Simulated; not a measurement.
A series of calculations on Te₂Mo

Part 1: Relaxation

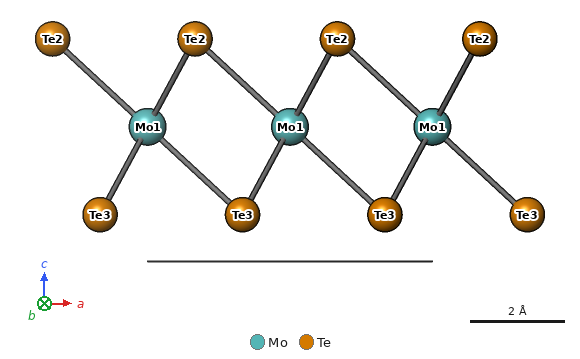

Starting structure of a slab of composition Te$_{2}$Mo. A ball-and-stick model of the 2 × 1 repeat of the cell, outlined in the plane, without the vacuum, seen along the b axis.

Case: biaxial strain +0.020, atoms relaxed.

The calculation used an electronic-structure code, DFT PBE+D3(BJ), scalar-relativistic, plane waves, PAW.

Input file:
```yaml
crystal:
  lattice:
    - [3.5137757193, 0.0, 0.0]
    - [-1.7568878597, 3.0430190361, 0.0]
    - [0.0, 0.0, 32.0]
  atoms:
    - { symbol: Mo, position: [0.0, 0.0, 0.5] }
    - { symbol: Te, position: [0.3333333333, 0.6666666667, 0.5586699681] }
    - { symbol: Te, position: [0.6666666667, 0.3333333333, 0.4413300319] }
  periodic: [true, true, false]
basis:
  ecutwfc: 420
kpoints:
  mp_grid: { grid: [12, 12, 1] }
  band_path:
    path:
      - [0, 0, 0]
      - [0.5, 0, 0]
      - [0.3333333333333, 0.3333333333333, 0]
      - [0, 0, 0]
    npoints: 8
hamiltonian:
  xc: pbe
  dispersion: d3bj
scf:
  occupations: { method: gaussian, width: 0.1 }
output:
  forces: true
  stress: true
  eigenvalues: true
relax:
  adjacent_minimum: "off"
  f_tol: 0.01
  max_steps: 40
```

Command:
```bash
dft run input.yaml --threads 1 --pin off --max-ram 2560MiB --backend cpu --events-out ev --progress --plain --runs-dir out
```

### Predict the outcome.

The largest moves relative to the layer's centre, 0.031 Å, are those of Te2 and Te3. Te3 goes along the normal (+c). Mo stays in place. The cell stays as it was. Among the contacts that change: Mo1–Te2 2.764 → 2.743 Å. After 2 accepted moves (3 points after the start) the energy has fallen by 11.3 meV per cell of the calculation. Largest force component: 0.35 eV/Å at the start, 0.0005 eV/Å at the end. The line search rejected the trial step at point 1 of the run, counted from 0. Cost: 2.1 min on 1 thread of Intel(R) Xeon(R) Processor @ 2.50GHz (Skylake/Cascade Lake), on a shared host, peak memory 0.59 GiB.

Final geometry:

```
CELL_PARAMETERS angstrom
3.51378 0.00000 0.00000
-1.75689 3.04302 0.00000
0.00000 0.00000 32.00000
ATOMIC_POSITIONS crystal
Mo 0.00000 0.00000 0.50000
Te 0.33333 0.66667 0.55769
Te 0.66667 0.33333 0.44231
```

Part 2: Relaxation

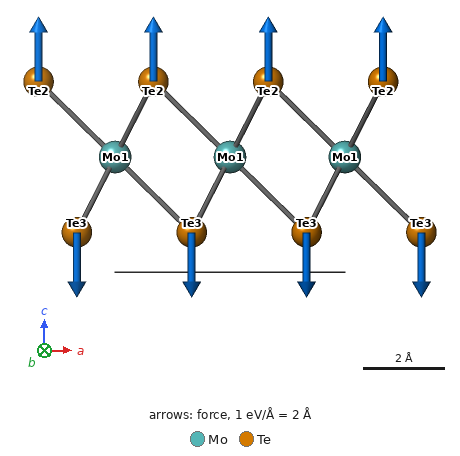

Starting geometry of a slab of composition Te2Mo with the computed forces as blue arrows. The picture is a ball-and-stick view of the 2 × 2 repeat of the cell, outlined in the plane, without the vacuum, seen along the b axis.

Case: biaxial strain -0.040, atoms relaxed.

Level of theory: DFT PBE+D3(BJ), scalar-relativistic, plane waves, PAW. (plane-wave cutoff 420 eV; k-point mesh 12 × 12 × 1; occupations gaussian; smearing width 0.1 eV; no spin polarisation; atoms relaxed in a fixed cell; force threshold 0.01 eV/Å; at most 40 steps)

> What follows when this structure is relaxed?

It isn't relaxed: the largest force vector, on Te atoms, is 0.82 eV/Å. The atoms end up moving mostly along the starting forces (cosine between the two patterns 1.00). The largest moves relative to the layer's centre, 0.060 Å, are those of Te2 and Te3. Te2 goes along the normal (+c). Mo stays in place. The cell doesn't change. Some distances before and after: Mo1–Te2 2.678 → 2.720 Å. After 2 accepted moves (4 points after the start) the energy has fallen by 47.4 meV per cell of the calculation. Largest force component: 0.82 eV/Å at the start, 0.0028 eV/Å at the end. The line search rejected the trial step at point 1 of the run, counted from 0. 1 step only repeated the SCF at the same geometry. Cost: 2.2 min on 1 thread of Intel(R) Xeon(R) Processor @ 2.50GHz (Skylake/Cascade Lake) (shared host), peak memory 0.57 GiB.

Part 3: Series

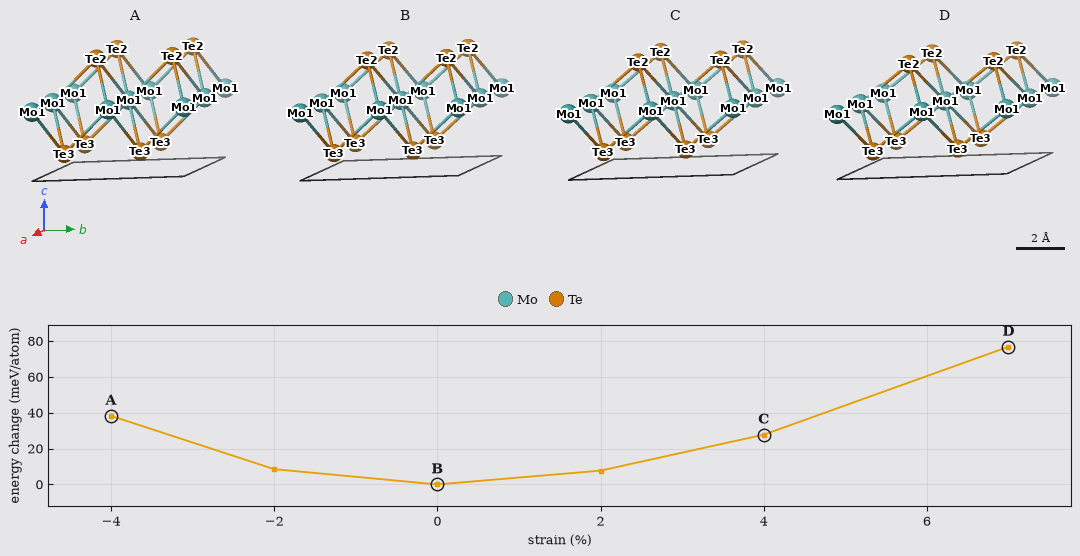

Members of a series of calculations on a slab of composition Te2Mo, marked on the first curve. A ball-and-stick model of the 2 × 2 repeat of the cell, outlined in the plane, without the vacuum, seen slightly off an axis.

Level of theory: DFT PBE+D3(BJ), scalar-relativistic, plane waves, PAW. Settings: plane-wave cutoff 420 eV; k-point mesh 12 × 12 × 1; occupations gaussian; smearing width 0.1 eV; no spin polarisation.

Question: Describe the series.

Answer: A sheet under strain in its plane, biaxially. A (strain −4.0 %): energy change 38.3 meV/atom. B (strain 0.0 %): energy change 0.0 meV/atom. C (strain 4.0 %): energy change 27.8 meV/atom. D (strain 7.0 %): energy change 76.8 meV/atom. The rest compares A with D. In the plane the drawn cell goes a 6.614 → 7.372 Å (+11.5 %), b 6.614 → 7.372 Å (+11.5 %). Among the bonded contacts that change: Mo–Te 2.720 → 2.763 Å.
